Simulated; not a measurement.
Sc6TeO12

The calculation's input:

```
crystal:
  lattice:
    - [4.6587076822, 2.6897061361, 2.9341394928]
    - [-4.6587076822, 2.6897061361, 2.9341394928]
    - [0.0, -5.3794122671, 2.9341394974]
  atoms:
    - { symbol: Sc, position: [0.391302454, 0.8541669191, 0.6729816593] }
    - { symbol: Sc, position: [0.3270183407, 0.608697546, 0.1458330809] }
    - { symbol: Sc, position: [0.1458330809, 0.3270183407, 0.608697546] }
    - { symbol: Sc, position: [0.8541669191, 0.6729816593, 0.391302454] }
    - { symbol: Sc, position: [0.6729816593, 0.391302454, 0.8541669191] }
    - { symbol: Sc, position: [0.608697546, 0.1458330809, 0.3270183407] }
    - { symbol: Te, position: [1.0, 0.0, 0.0] }
    - { symbol: O, position: [0.0431344172, 0.9084250405, 0.6926040448] }
    - { symbol: O, position: [0.3073959552, 0.9568655828, 0.0915749595] }
    - { symbol: O, position: [0.1777875015, 0.5882806911, 0.4209044696] }
    - { symbol: O, position: [0.5790955304, 0.8222124985, 0.4117193089] }
    - { symbol: O, position: [0.0915749595, 0.3073959552, 0.9568655828] }
    - { symbol: O, position: [0.4117193089, 0.5790955304, 0.8222124985] }
    - { symbol: O, position: [0.5882806911, 0.4209044696, 0.1777875015] }
    - { symbol: O, position: [0.9084250405, 0.6926040448, 0.0431344172] }
    - { symbol: O, position: [0.4209044696, 0.1777875015, 0.5882806911] }
    - { symbol: O, position: [0.8222124985, 0.4117193089, 0.5790955304] }
    - { symbol: O, position: [0.6926040448, 0.0431344172, 0.9084250405] }
    - { symbol: O, position: [0.9568655828, 0.0915749595, 0.3073959552] }
basis:
  ecutwfc: 420
kpoints:
  mp_grid: { grid: [6, 6, 6] }
hamiltonian:
  xc: pbe
scf:
  occupations: { method: gaussian, width: 0.02 }
output:
  forces: true
  stress: true
  eigenvalues: true
  write_density: true
  write_potential: true
  elf: true
  volumetric_format: npy
relax:
  adjacent_minimum: "off"
  f_tol: 0.005
  max_steps: 80
  cell: { stress_tol: 0.05 }
```

Launched as:

```sh
dft run input.yaml --threads 8 --pin off --max-ram 22528MiB --backend cpu --events-out ev --progress --plain --runs-dir out
```

Below, planes, directions and counts refer to the conventional cell (a = 9.33 Å, b = 9.33 Å, c = 8.81 Å, α = 90.00°, β = 90.00°, γ = 120.00°).

The fields are those of the run's last geometry, not of the input's.

Space group R-3; a generated structure, not necessarily the stable one.

All numbers below come from DFT PBE, scalar-relativistic, plane waves, PAW.

Core electrons are frozen (PAW), and the valence fields are smoothed inside the atomic spheres.

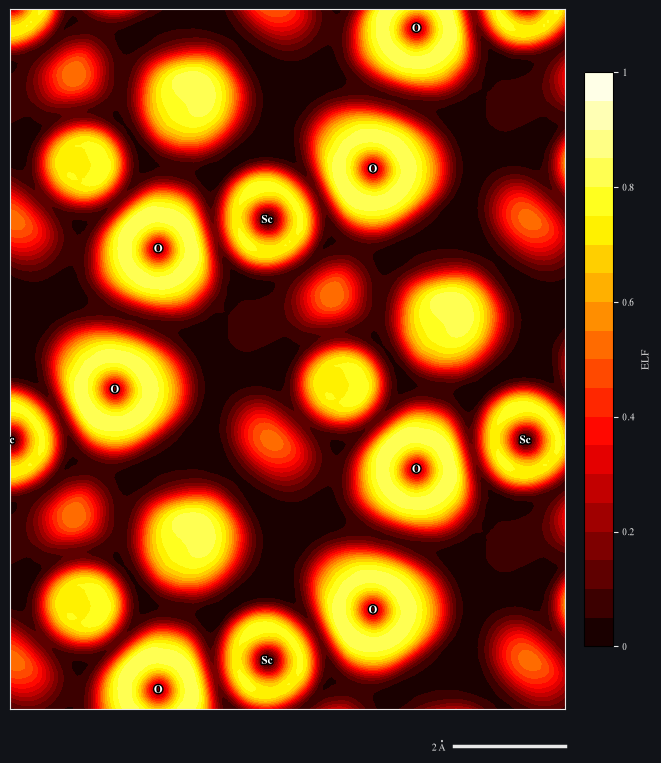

Figure 1. Electron localisation function on the (011̄) plane of the conventional cell.

### Interpret the plot.

Atoms in the plane: Sc and O. Atoms just off the plane (Sc, 0.5 Å away and O, 0.6 Å away) can leave unmarked features too. Sc–O (2.05 Å): the ELF peaks at about 0.85 in the valence shell of O, 0.6 Å from its nucleus, and is about 0.15 at the midpoint: no shared electron pair shows on this line. Sc–O (2.12 Å): the ELF peaks at about 0.85 in the valence shell of O, 0.6 Å from its nucleus, and is about 0.15 at the midpoint: no localised pair shows between them. The features right at Sc lie inside the PAW spheres, where the map follows smoothed inner orbitals and isn't to be read closely.

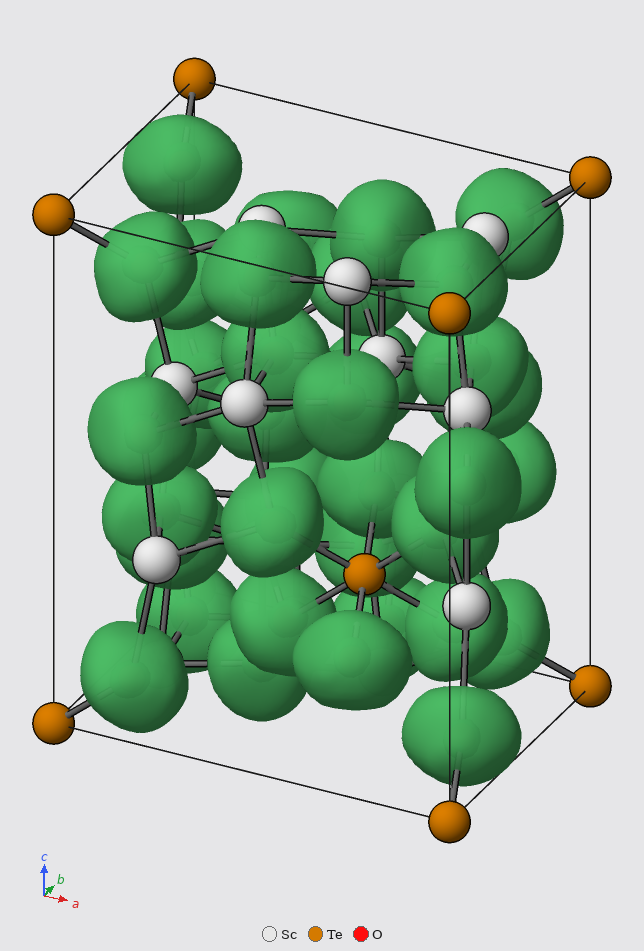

Figure 2. Isosurface of the ELF at 0.65 (green), seen slightly off an axis. Only the valence region is drawn (cores and ρ < 0.01 e/Å³ removed). Sticks mark near contacts.

### What do the ELF domains correspond to?

The surface consists of 36 regions wrapped around O (the valence shell of each), counted in one cell of 57 atoms. Any copies at cell faces, edges or corners count once. Along the contacts the grid gives the following. Te–O (1.95 Å): the ELF peaks at about 0.75 in the valence shell of O, 0.6 Å from its nucleus, and is about 0.45 at the midpoint.

### Does the calculation make it a metal, or give it a gap?

It is gapped, with a Kohn–Sham gap of 3.3 eV at the computed k-points (the band edges may lie off the mesh, which would make the gap smaller).

Timing: the PBE cell relaxation behind this (19 atoms in its input) took 77 s (wall time) on 8 threads of Arm Neoverse V1, with a peak memory of 1.6 GiB. The host was shared, so the time is rough. The program was a development build.
